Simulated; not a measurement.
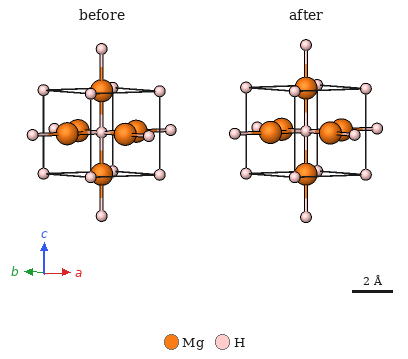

The structure of crystalline Mg$_{3}$H$_{2}$ (a generated structure, set up in Pm-3m) (coarse preliminary run) before (left) and after (right) a relaxation, at one scale.

A ball-and-stick model of the cell of the calculation, seen from a free direction.

All numbers below come from an electronic-structure code, DFT PBE, scalar-relativistic, plane waves, PAW.

Input
```yaml
crystal:
  lattice:
    - [4.24120934, 0.0, 0.0]
    - [0.0, 4.24120934, 0.0]
    - [0.0, 0.0, 4.24120934]
  atoms:
    - { symbol: Mg, position: [0.0, 0.5, 0.5] }
    - { symbol: Mg, position: [0.5, 0.0, 0.5] }
    - { symbol: Mg, position: [0.5, 0.5, 0.0] }
    - { symbol: H, position: [0.0, 0.0, 0.0] }
    - { symbol: H, position: [0.5, 0.5, 0.5] }
basis:
  ecutwfc: 420
kpoints:
  mp_grid: { grid: [4, 4, 4] }
hamiltonian:
  xc: pbe
scf:
  occupations: { method: gaussian, width: 0.1 }
  lower_state_search: "off"
output:
  forces: true
  stress: true
  eigenvalues: true
relax:
  adjacent_minimum: "off"
  f_tol: 0.04
  max_steps: 70
  cell: { stress_tol: 0.4 }
```

Command:
```bash
dft run input.yaml --threads 1 --pin off --max-ram 2048MiB --backend cpu --events-out ev --progress --plain --runs-dir out
```

Summarise the run.

Answer. After 1 accepted move (2 points after the start) the energy has fallen by 57.0 meV per cell of the calculation. All forces vanish by symmetry, so only the cell relaxes. The pressure goes from 3.09 to −0.30 GPa. The SCF was repeated once at an unchanged geometry on a basis and grid sized afresh for the cell, which shifted the energy by 2.5 meV per cell of the calculation at most. No atom moves by more than 0.005 Å relative to the cell. The drawn cell changes as follows: a = b = c 4.241 → 4.370 Å (+3.0 %); the volume changes by +9.4 %. Near-neighbour distances that change, for instance: Mg1–H5 2.121 → 2.185 Å. The space group stays Pm-3m (No. 221).

Limits of the set-up: the k-point mesh may be coarse for a cell with partly filled bands.

The PBE cell relaxation behind this (5 atoms in its input) took 2.6 s on one thread of Arm Neoverse V2, with a peak memory of 0.29 GiB. The host was shared with other jobs. The program was a development build.
